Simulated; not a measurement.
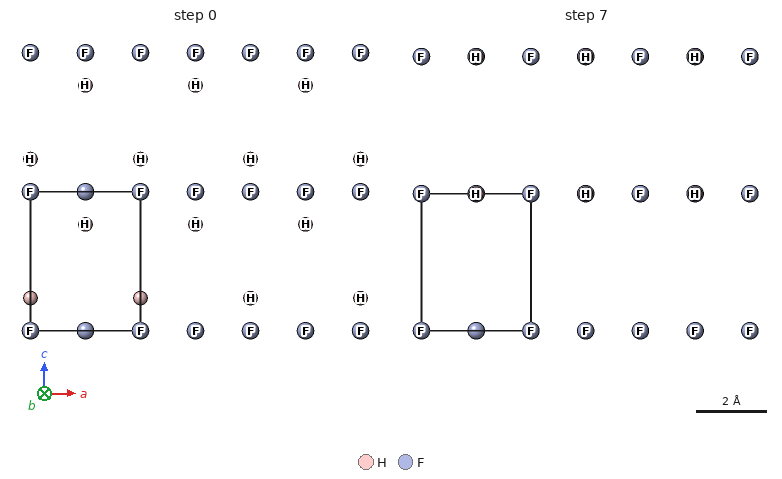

The structure of crystalline HF (built on the litharge_129 type) (coarse preliminary run) before (left) and after (right) a relaxation, at one scale.

Style: ball-and-stick. Shown: the cell of the calculation, repeated 3 × 1 × 2 with one cell outlined, along the b axis.

Case: litharge type (P4/nmm, No. 129).

Theory: DFT PBE, scalar-relativistic, plane waves, PAW. (plane-wave cutoff 420 eV; k-point mesh 6 × 6 × 4; occupations gaussian; smearing width 0.1 eV; no spin polarisation; cell and atoms relaxed; force threshold 0.04 eV/Å; at most 70 steps)

> Summarise the run.

The largest moves relative to the cell, 0.92 Å, are those of H atoms. F stays in place. Cell: a = b 3.148 → 3.133 Å (−0.5 %), c 3.978 → 3.923 Å (−1.4 %). Volume −2.3 %. The space group (tolerance 0.01 Å) goes from P4/nmm (No. 129) to P4/mmm (No. 123). Over 6 accepted moves (7 points after the start) the energy falls by 793 meV per atom. Largest force component: 3.3 eV/Å at the start, 0.0015 eV/Å at the end. The pressure goes from −5.00 to −0.19 GPa. At 1 point the geometry stayed and the basis and grid were re-selected for the new cell (energy shift of 0.9 meV per atom at most each time). The run took 9.4 s on 1 thread of Arm Neoverse V1 (shared host), peak memory 0.28 GiB.
